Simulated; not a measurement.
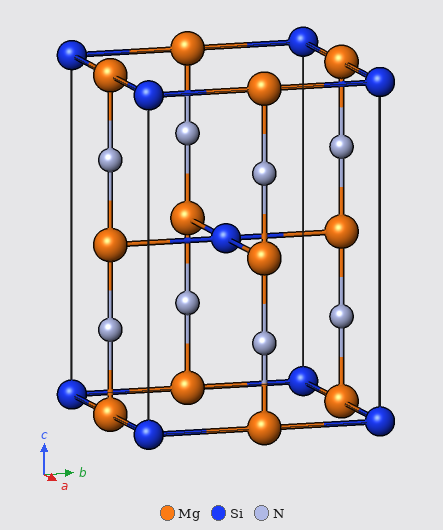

Ball-and-stick representation of a periodic structure, projected slightly off an axis. The parallelepiped is the conventional unit cell. Cell: a = 5.40 Å, b = 5.40 Å, c = 7.64 Å, α = 90.00°, β = 90.00°, γ = 90.00°.

The structure comes from a random cell made by a generator, so it need not be a real form of the compound. Earlier steps of the study may have refined or changed the cell and positions. The program was used for an electronic-structure calculation on it.

Q: Caption:

A: The solid is Mg2SiN2. The structure has I4/mmm (No. 139) symmetry and a body-centred tetragonal lattice. Cell content: 4 Mg, 2 Si, 4 N, that is 2 formula units. Mg is linked to two Si and two N in a distorted square planar arrangement (about 2.7 Å to Si, 1.9 Å to N). Each Si is bonded to four Mg in a square planar arrangement at about 2.7 Å. About every N there are two Mg in a linear arrangement at about 1.9 Å. The bonds build a three-dimensional framework.

The numbers come from DFT PBE, scalar-relativistic, plane waves, PAW, using plane-wave cutoff 420 eV, k-points about 0.16 Å⁻¹ apart, Gaussian smearing of 0.1 eV, no spin polarisation.

Q: What does the calculation say: metal or gapped?

A: No gap: in this calculation bands cross the Fermi level.

Q: How charged are the atoms, by the Bader scheme?

A: Mg +1.59 e; Si -0.35 e; N -1.41 e.

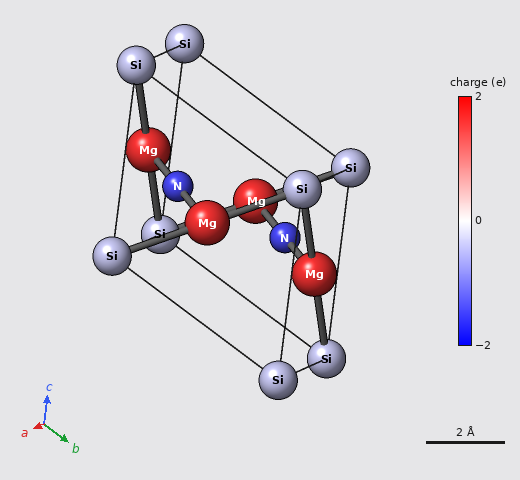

The atoms coloured by those charges. The run's cell of 5 atoms is drawn, so axes and origin can differ from the first picture.

Q: Does this geometry sit at a stationary point of the energy?

A: Yes. All forces vanish to within 0.01 eV/Å. The pressure is 0.0 GPa, close to zero.

The PBE single point behind this (5 atoms in its input) took 72 s of wall time on one thread of Arm Neoverse V2, with a peak memory of 0.59 GiB. Command: `dft run input.yaml --threads 1 --pin off --max-ram 2560MiB --backend cpu --events-out ev --progress --plain --runs-dir out`. The host was shared with other jobs. The program was a development build.
